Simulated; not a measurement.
**Single-point calculation, with input and output: WS₂ (part 2 of 2)**

The same run, continued: WS₂ (P-3m1, 3 atoms in the cell); DFT, HSE06, plane waves, PAW, no spin polarisation; cutoff 420 eV, 6×6×2 k-mesh, Fermi–Dirac smearing of 0.02 eV. The structure was built on a prototype by a generator. The geometry comes from this level: r2scan-rvv10.

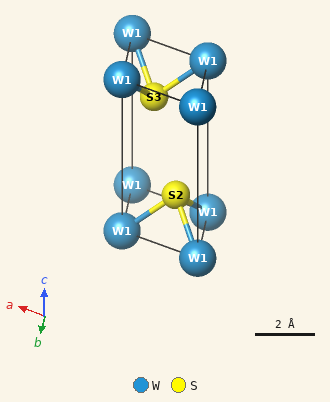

Figure 1. The structure (ball-and-stick view of the cell of the calculation, seen at an oblique angle; atoms are numbered from 1 in the order of the input).

### Output, continued
```
--- Forces (eV/Å), atoms counted from 1 ---
  atom   1  W     -0.00000000     0.00000000     0.00000000
  atom   2  S      0.00000000     0.00000000    -0.20265780
  atom   3  S     -0.00000000    -0.00000000     0.20265780
  max |Σ_I F_I| component: 9.25e-18 eV/Å
--- Stress (GPa, compression-positive) ---
       -2.333659       0.000000       0.000000
        0.000000      -2.333659      -0.000000
        0.000000      -0.000000       1.037973
  P = ⅓ Tr σ = -1.2098 GPa (-12.098 kbar)
--- Band table (eV; the first three rows and the last of 14) ---
  k-point 0: bands = ["-67.4426", "-30.2065", "-30.2065", "-30.2003", "-5.9585", "-3.7859", "2.8320", "6.4763", "6.4763", "9.3109", "10.2728", "10.5942", "10.5942", "10.7424", "10.7424", "15.5139", "15.5139"]
  k-point 1: bands = ["-67.4427", "-30.2064", "-30.2064", "-30.2019", "-5.6501", "-4.3498", "4.1642", "6.5025", "6.5025", "6.7197", "10.5692", "10.5692", "10.5947", "10.5947", "11.6548", "15.8938", "15.8938"]
  k-point 2: bands = ["-67.4380", "-30.3019", "-30.2291", "-30.1838", "-5.4624", "-3.7246", "3.4480", "5.6851", "6.7124", "7.7353", "9.1024", "9.4345", "10.1140", "11.8408", "12.2268", "15.1668", "15.5385"]
  k-point 13: bands = ["-67.4217", "-30.4667", "-30.4667", "-30.1253", "-3.2620", "-3.2620", "4.6193", "4.6193", "4.6593", "6.5552", "6.7357", "6.7357", "12.2028", "12.2028", "12.4843", "16.5490", "16.5490"]
```

### File rho_z.tsv
```
# z_ang	rho[e/angstrom^3]
# format = dft-planar-average/11
# lattice	3.228764406	0.000000000	0.000000000
# lattice	-1.614382203	2.796191998	0.000000000
# lattice	0.000000000	0.000000000	5.993645112
# sites	3
# site	74	0.000000000	0.000000000	0.000000000
# site	16	-0.000000000	1.864127999	1.538468420
# site	16	1.614382203	0.932064000	4.455176692
0.000000	1.165089e0
0.133192	1.147752e0
0.266384	1.081568e0
0.399576	9.527256e-1
0.532768	7.871356e-1
0.665961	6.398705e-1
0.799153	5.500185e-1
0.932345	5.166048e-1
1.065537	5.099965e-1
1.198729	5.001959e-1
1.331921	4.776079e-1
1.465113	4.494051e-1
1.598305	4.259107e-1
1.731497	4.088259e-1
1.864690	3.883413e-1
1.997882	3.523862e-1
2.131074	2.979174e-1
2.264266	2.336100e-1
2.397458	1.723634e-1
2.530650	1.231930e-1
2.663842	8.859467e-2
2.797034	6.722094e-2
2.930226	5.710171e-2
3.063419	5.710171e-2
3.196611	6.722094e-2
3.329803	8.859467e-2
3.462995	1.231930e-1
3.596187	1.723634e-1
3.729379	2.336100e-1
3.862571	2.979174e-1
3.995763	3.523862e-1
4.128956	3.883413e-1
4.262148	4.088259e-1
4.395340	4.259107e-1
4.528532	4.494051e-1
4.661724	4.776079e-1
4.794916	5.001959e-1
4.928108	5.099965e-1
5.061300	5.166048e-1
5.194492	5.500185e-1
5.327685	6.398705e-1
5.460877	7.871356e-1
5.594069	9.527256e-1
5.727261	1.081568e0
5.860453	1.147752e0
```

### File v_z.tsv
```
# z_ang	v_es[eV]	v_tot[eV]
# format = dft-planar-average/11
# xc	hse06
# density_cutoff_ev	1680
# datasets	W=:simpson_from_first_knot:soft:fock:shift=0	S=:simpson_from_first_knot:soft:fock:shift=0
# lattice	3.228764406	0.000000000	0.000000000
# lattice	-1.614382203	2.796191998	0.000000000
# lattice	0.000000000	0.000000000	5.993645112
# sites	3
# site	74	0.000000000	0.000000000	0.000000000
# site	16	-0.000000000	1.864127999	1.538468420
# site	16	1.614382203	0.932064000	4.455176692
0.000000	-6.712995e0	-1.856750e1
0.133192	-6.226203e0	-1.800671e1
0.266384	-4.832943e0	-1.639657e1
0.399576	-2.733451e0	-1.396089e1
0.532768	-2.582370e-1	-1.109494e1
0.665961	2.084951e0	-8.399902e0
0.799153	3.630126e0	-6.618284e0
0.932345	4.054990e0	-6.074596e0
1.065537	3.707563e0	-6.413356e0
1.198729	3.301764e0	-6.919238e0
1.331921	3.178694e0	-7.142189e0
1.465113	3.289865e0	-7.005489e0
1.598305	3.602012e0	-6.486067e0
1.731497	4.181615e0	-5.511054e0
1.864690	5.203085e0	-3.953800e0
1.997882	6.867974e0	-1.703408e0
2.131074	9.114907e0	1.131150e0
2.264266	1.143593e1	4.075581e0
2.397458	1.324925e1	6.523938e0
2.530650	1.439293e1	8.247529e0
2.663842	1.508550e1	9.455520e0
2.797034	1.549100e1	1.026613e1
2.930226	1.567678e1	1.066269e1
3.063419	1.567678e1	1.066269e1
3.196611	1.549100e1	1.026613e1
3.329803	1.508550e1	9.455520e0
3.462995	1.439293e1	8.247529e0
3.596187	1.324925e1	6.523938e0
3.729379	1.143593e1	4.075581e0
3.862571	9.114907e0	1.131150e0
3.995763	6.867974e0	-1.703408e0
4.128956	5.203085e0	-3.953800e0
4.262148	4.181615e0	-5.511054e0
4.395340	3.602012e0	-6.486067e0
4.528532	3.289865e0	-7.005489e0
4.661724	3.178694e0	-7.142189e0
4.794916	3.301764e0	-6.919238e0
4.928108	3.707563e0	-6.413356e0
5.061300	4.054990e0	-6.074596e0
5.194492	3.630126e0	-6.618284e0
5.327685	2.084951e0	-8.399902e0
5.460877	-2.582370e-1	-1.109494e1
5.594069	-2.733451e0	-1.396089e1
5.727261	-4.832943e0	-1.639657e1
5.860453	-6.226203e0	-1.800671e1
```

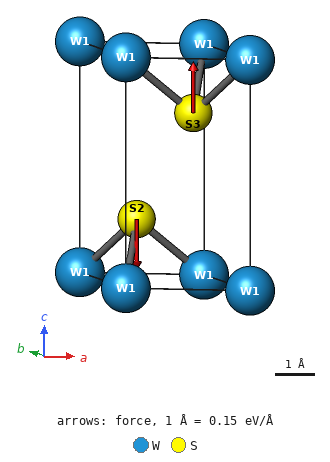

Figure 2. Forces on the atoms as red arrows (ball-and-stick view of the cell of the calculation, seen slightly off an axis; atoms are numbered from 1 in the order of the input). The largest act on S2, S3 (0.20 eV/Å). 

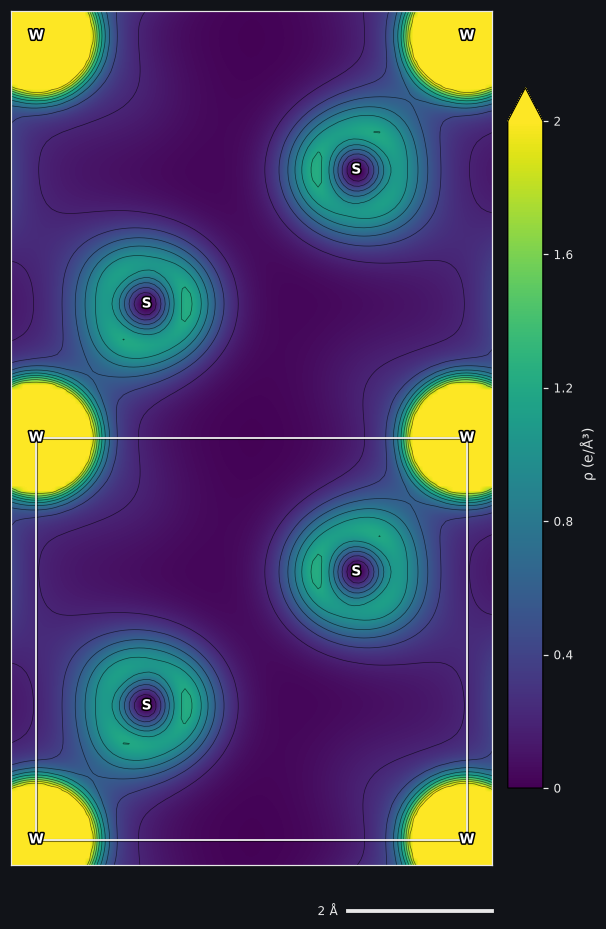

Figure 3. Valence electron density on the (110) plane of the conventional cell. Atoms in the plane: W and S. W–S (2.42 Å): the density is about 0.6 e/Å³ at the midpoint. Away from the nuclei the density in this plane falls to 0.01 e/Å³ at its lowest. The fields are those of the smooth PAW valence density.

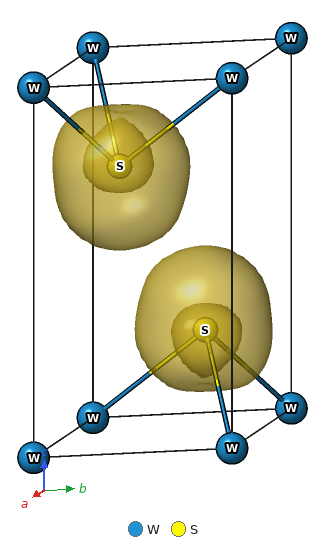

Figure 4. Isosurface of the ELF at 0.7 (yellow), seen slightly off an axis. Core shells and regions of very low density are left out. Sticks mark near contacts. The outline is the cell set on symmetry axes. Values along some short contacts: W–S (2.42 Å): the ELF is about 0.40 at the midpoint.

This output came from the following input.

### Input
```yaml
crystal:
  lattice:
    - [3.2287644061, 0.0, 0.0]
    - [-1.6143822031, 2.7961919985, 0.0]
    - [0.0, 0.0, 5.9936451124]
  atoms:
    - { symbol: W, position: [0.0, 0.0, 0.0] }
    - { symbol: S, position: [0.3333333333, 0.6666666667, 0.2566832689] }
    - { symbol: S, position: [0.6666666667, 0.3333333333, 0.7433167311] }
kpoints:
  mp_grid: { grid: [6, 6, 2] }
hamiltonian:
  xc: hse06
scf:
  occupations: { method: fermi_dirac, width: 0.02 }
  n_extra_bands: 4
output:
  forces: true
  stress: true
  eigenvalues: true
  write_density: true
  write_potential: true
  elf: true
  volumetric_format: npy
```

Launch command:
```bash
dft run input.yaml --threads 4 --pin off --max-ram 3686MiB --backend cpu --events-out ev --progress --plain --runs-dir out
```

### Key numbers

- outcome: converged
- space group (tolerance 0.01 Å): P-3m1 (164)
- electrons treated: 26
- free energy: −12192.3512 eV
- Fermi energy: 11.649 eV
- band gap: none (metallic)
- pressure: −1.21 GPa
- largest force (length of the vector): 0.203 eV/Å
- hardware: 4 threads of Arm Neoverse N1, 98 GiB of memory available, shared host
- wall time: 15 s (CPU time 48 s)
- peak memory: 0.86 GiB

### Notes

The program warns: the exchange loop's threshold is looser than advised for the stress; the SCF threshold is looser than advised for the printed stress. Spin–orbit coupling is left out, which matters for W. The k-point mesh may be coarse for a cell of this size, so the results may not be converged.
